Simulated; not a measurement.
GW calculation of LiF (part 2 of 2)

The same run, continued: LiF (P6₃mc, 4 atoms in the cell); G0W0 on HSE06, plane waves, PAW, no spin polarisation; cutoff 420 eV, 6×6×4 k-mesh, fixed occupations. The structure was built on a prototype by a generator. The geometry comes from this level: r2SCAN. It belongs to a series of runs on one base structure; here: starting point.

Geometry of the input (Å; fractional positions):
```
3.0810  0.0000  0.0000
-1.5405  2.6682  0.0000
0.0000  0.0000  4.7853
Li 0.3333  0.6667  -0.0074
Li 0.6667  0.3333  0.4926
F  0.3333  0.6667  0.3824
F  0.6667  0.3333  0.8824
```

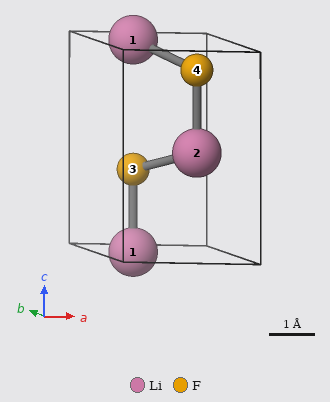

Figure 1. The structure (ball-and-stick view of the cell of the calculation, seen slightly off an axis; atoms are numbered from 1 in the order of the input).

Output, continued
```
G₀W₀ self-energy: k 12/18
G₀W₀ self-energy: k 13/18
G₀W₀ self-energy: k 14/18
G₀W₀ self-energy: k 15/18
G₀W₀ self-energy: k 16/18
G₀W₀ self-energy: k 17/18
G₀W₀ self-energy: k 18/18
hybrid SCF converged: 2 outer / 9 inner (+2 warm-up), last move |dexx| = 1.50e-7 eV, tail = 6.38e-8 eV
Stability not checked: this state was not tested for a lower state beside it, because the functional holds exact exchange (a hybrid, or Hartree-Fock), whose exchange loop this test does not read (fock_operator; see scf.lower_state_search)
Free energy (F): -2032.235972 eV
Frozen-core exchange: fock
Harris-Foulkes:  -2032.235972 eV  (|F-HF|=2.59e-9)
Internal energy: -2032.235972 eV  (E = F + TS)
E sigma→0 (E₀):  -2032.235972 eV
Fermi energy:    -2.446036 eV
--- Per-component energies (eV) ---
  E_band       = -313.737891
  E_kinetic    = 465.330938
  E_local      = -1474.407387  (includes V_loc(G=0)·N_el)
  E_nonlocal   = 78.237301
  E_hartree    = 531.931607
  E_xc         = -147.285194
  E_vxc        = -187.270929  (∫ρ·V_xc dr)
  E_exx        = -76.831137  (= α·E_x^exact, valence–valence)
  E_paw        = -403.758529  (= ΣΔE_a)
  E_vpaw       = -105.832549  (= ΣTr[D̂ρ^β])
  E_aug_tail   = 0.003953  (compensation charges beyond the density's cutoff)
  E_ewald      = -1005.397128
  E_core_change = -0.060396  (= ΣΔE_core)
  E_smearing   = -0.000000  (= −TS)
  E_closure    = 0.000000  (closes the sum)
  Σ components = -2032.235972   (vs F -2032.235972, Δ=-2.27e-13)
--- Band table (eV; the first three rows and the last of 21) ---
  k-point 0: bands = ["-44.8672", "-44.8214", "-23.4879", "-23.2302", "-4.7328", "-2.9886", "-2.9886", "-2.6388", "-2.6388", "-2.4460", "7.5809", "12.0866"]
  k-point 1: bands = ["-44.8605", "-44.8281", "-23.4530", "-23.2710", "-4.4215", "-2.9377", "-2.9377", "-2.8107", "-2.6904", "-2.6904", "8.0680", "11.0240"]
  k-point 2: bands = ["-44.8443", "-44.8443", "-23.3649", "-23.3649", "-3.6418", "-3.6418", "-2.8146", "-2.8146", "-2.8146", "-2.8146", "9.3526", "9.3526"]
  k-point 20: bands = ["-44.8171", "-44.8171", "-23.2652", "-23.2652", "-4.0872", "-4.0872", "-3.8821", "-3.8821", "-2.8422", "-2.8422", "12.3991", "12.3991"]
  guard bands above this table: 2 of the run's 14 bands. The solve was not asked for them (output.publish_guard_bands: true or output.eigenvalues: true publishes all)
--- G₀W₀: contour deformation, 5 samples at zero and on the imaginary axis and 3 off it, 144 q-points, 147 empty bands' worth ---
  eigenvalues of the whole cell's RPA ε∞ on this k-mesh (on a slab, of 1 + 4πα/V) = 1.6615, 1.6615, 1.6710; static W/v taken at q = 0 is 0.600852
  bands read: the sum over 157 bands ends inside a degenerate multiplet in 11 slots, whose members it reads at an even weight; the widest, k=0: bands 157 to 158 (counted from 1) at 1/2 each
  gw.qp_kpoints: band_edges: 18 of 21 stored k-points solved, in 1 pass; an edge of the gap read off the rows below is read off those points alone
    valence top: of the k-points left out ik 19 came nearest to being solved in a further pass, in band 10 (counted from 1, as in the quasiparticle table): it holds the edge there only if its correction is more favourable than any solved in that band by at least 0.525 eV; those differ by 0.112 eV
    conduction bottom: of the k-points left out ik 8 came nearest to being solved in a further pass, in band 11 (counted from 1, as in the quasiparticle table): it holds the edge there only if its correction is more favourable than any solved in that band by at least 2.958 eV; those differ by 0.291 eV
    ik  band        ε_KS         Σx   Σc(E_QP)       V_xc       Z   E_QP_lin       E_QP  E_QP is
     0     9     -2.6388   -31.7312     4.3682   -25.6351  0.8446    -4.3843    -4.3667  root
     0    10     -2.4460   -31.9044     4.3755   -25.8362  0.8446    -4.1555    -4.1388  root
     0    11      7.5809    -5.1694    -2.6346    -9.0127  0.9153     8.7940     8.7896  root
     0    12     12.0866    -6.5672    -2.7137   -10.9187  0.9004    13.7347    13.7244  root
     1     9     -2.6904   -31.6646     4.3672   -25.5599  0.8445    -4.4458    -4.4279  root
     1    10     -2.6904   -31.6646     4.3672   -25.5599  0.8445    -4.4458    -4.4279  root
     1    11      8.0680    -5.5552    -2.6101    -9.4372  0.9131     9.3449     9.3399  root
     1    12     11.0240    -6.4754    -2.6677   -10.6893  0.9034    12.5789    12.5702  root
     2     9     -2.8146   -31.5049     4.3649   -25.3803  0.8443    -4.5928    -4.5743  root
     2    10     -2.8146   -31.5049     4.3649   -25.3803  0.8443    -4.5928    -4.5743  root
     2    11      9.3526    -6.1636    -2.6073   -10.1795  0.9083    10.7677    10.7612  root
     2    12      9.3526    -6.1636    -2.6073   -10.1795  0.9083    10.7677    10.7612  root
     3     9     -2.6881   -31.6745     4.3683   -25.5687  0.8445    -4.4435    -4.4256  root
     3    10     -2.5328   -31.7859     4.3729   -25.7038  0.8445    -4.2591    -4.2420  root
     3    11      8.2349    -5.6611    -2.5986    -9.5528  0.9123     9.5332     9.5280  root
     3    12     12.4272    -6.5451    -2.7152   -10.8977  0.8991    14.0753    14.0646  root
     4     9     -2.7563   -31.5711     4.3645   -25.4565  0.8444    -4.5247    -4.5064  root
     4    10     -2.6886   -31.5730     4.3629   -25.4713  0.8444    -4.4454    -4.4274  root
     4    11      8.6182    -5.7715    -2.5996    -9.7016  0.9111     9.9543     9.9487  root
     4    12     11.3010    -6.2482    -2.6807   -10.4664  0.9033    12.8472    12.8385  root
     5     9     -2.9187   -31.3299     4.3560   -25.1945  0.8442    -4.7172    -4.6980  root
     5    10     -2.9187   -31.3299     4.3560   -25.1945  0.8442    -4.7172    -4.6980  root
     5    11      9.7169    -6.0127    -2.6217   -10.0578  0.9079    11.1472    11.1404  root
     5    12      9.7169    -6.0127    -2.6217   -10.0578  0.9079    11.1472    11.1404  root
     6     9     -2.8100   -31.5042     4.3637   -25.3802  0.8443    -4.5889    -4.5703  root
     6    10     -2.7837   -31.4081     4.3582   -25.2917  0.8443    -4.5605    -4.5419  root
     6    11      9.7709    -6.0555    -2.5985   -10.0810  0.9073    11.2048    11.1979  root
     6    12     12.8488    -5.2709    -2.7356    -9.4836  0.9024    14.3346    14.3259  root
     7     9     -2.9025   -31.3521     4.3564   -25.2186  0.8443    -4.6987    -4.6797  root
     7    10     -2.8147   -31.3942     4.3605   -25.2719  0.8442    -4.5952    -4.5765  root
     7    11      9.9218    -5.7253    -2.6257    -9.7630  0.9082    11.3405    11.3338  root
     7    12     11.7435    -5.0364    -2.7294    -9.1985  0.9068    13.1837    13.1762  root
     9     9     -3.0262   -30.9890     4.3326   -24.8503  0.8443    -4.8523    -4.8323  root
     9    10     -2.8757   -31.4109     4.3609   -25.2778  0.8442    -4.6669    -4.6480  root
     9    11     11.0839    -5.9669    -2.5968   -10.0448  0.9036    12.5731    12.5650  root
     9    12     12.1632    -4.0010    -2.8255    -8.1795  0.9108    13.5228    13.5163  root
    10     9     -2.9782   -31.2407     4.3523   -25.0980  0.8442    -4.7882    -4.7687  root
    10    10     -2.9478   -31.1862     4.3510   -25.0483  0.8441    -4.7542    -4.7347  root
    10    11     11.0367    -5.4797    -2.6320    -9.5521  0.9060    12.4844    12.4770  root
    10    12     11.5527    -3.7728    -2.8016    -7.8847  0.9129    12.8689    12.8630  root
    11     9     -3.0446   -31.0543     4.3463   -24.9035  0.8440    -4.8691    -4.8491  root
    11    10     -3.0446   -31.0543     4.3463   -24.9035  0.8440    -4.8691    -4.8491  root
    11    11     11.0521    -4.3687    -2.7232    -8.4404  0.9110    12.4069    12.4007  root
    11    12     11.0521    -4.3687    -2.7232    -8.4404  0.9110    12.4069    12.4007  root
    12     9     -2.9053   -31.3076     4.3497   -25.1780  0.8444    -4.7043    -4.6852  root
    12    10     -2.6989   -31.5561     4.3662   -25.4482  0.8443    -4.4587    -4.4406  root
    12    11      9.3548    -6.1198    -2.5878   -10.1124  0.9081    10.7661    10.7596  root
    12    12     12.7844    -5.7403    -2.7275   -10.0048  0.9008    14.3308    14.3213  root
    13     9     -2.9797   -31.1887     4.3433   -25.0515  0.8444    -4.7930    -4.7735  root
    13    10     -2.7300   -31.5450     4.3665   -25.4330  0.8443    -4.4936    -4.4754  root
    13    11      9.5830    -5.9237    -2.6089    -9.9394  0.9083    10.9964    10.9898  root
    13    12     11.7122    -5.5792    -2.7086    -9.7728  0.9046    13.2055    13.1973  root
    14     9     -2.9286   -31.2789     4.3519   -25.1414  0.8443    -4.7335    -4.7142  root
    14    10     -2.9286   -31.2789     4.3519   -25.1414  0.8443    -4.7335    -4.7142  root
    14    11     10.3665    -5.6562    -2.6536    -9.7416  0.9076    11.8054    11.7983  root
    14    12     10.3665    -5.6562    -2.6536    -9.7416  0.9076    11.8054    11.7983  root
    15     9     -3.0980   -30.9841     4.3358   -24.8310  0.8442    -4.9357    -4.9154  root
    15    10     -2.9424   -31.2779     4.3558   -25.1285  0.8442    -4.7555    -4.7359  root
    15    11     10.9887    -6.2432    -2.6054   -10.3483  0.9032    12.4967    12.4885  root
    15    12     12.8313    -3.9007    -2.7874    -8.0170  0.9085    14.1669    14.1602  root
    16     9     -3.1257   -31.0176     4.3406   -24.8492  0.8442    -4.9740    -4.9534  root
    16    10     -2.8514   -31.3854     4.3600   -25.2557  0.8442    -4.6399    -4.6210  root
    16    11     11.0284    -5.7778    -2.6395    -9.8819  0.9051    12.5007    12.4930  root
    16    12     12.1194    -4.2611    -2.7629    -8.3841  0.9090    13.4862    13.4794  root
    17     9     -2.9007   -31.3195     4.3571   -25.1848  0.8442    -4.6975    -4.6783  root
    17    10     -2.9007   -31.3195     4.3571   -25.1848  0.8442    -4.6975    -4.6783  root
    17    11     11.3294    -4.9182    -2.7052    -9.0275  0.9081    12.7406    12.7335  root
    17    12     11.3294    -4.9182    -2.7052    -9.0275  0.9081    12.7406    12.7335  root
    20     9     -2.8422   -31.4155     4.3619   -25.2878  0.8441    -4.6268    -4.6080  root
    20    10     -2.8422   -31.4155     4.3619   -25.2878  0.8441    -4.6268    -4.6080  root
    20    11     12.3991    -5.1622    -2.6685    -9.2483  0.9033    13.8247    13.8168  root
    20    12     12.3991    -5.1622    -2.6685    -9.2483  0.9033    13.8247    13.8168  root
```

Results in brief

```tsv
quantity	value
outcome	converged
space group (tolerance 0.01 Å)	P6₃mc (186)
electrons treated	20
free energy	−2032.2360 eV
Fermi energy	−2.446 eV
gap on the k-point mesh	10.03 eV
quasiparticle gap on the mesh	12.93 eV
hardware	2 threads of Arm Neoverse V1, 24 GiB of memory available, shared host
wall time	2.9 min (CPU time 5.1 min)
peak memory	0.84 GiB
```

Notes

The GW levels are not extrapolated in basis or mesh.
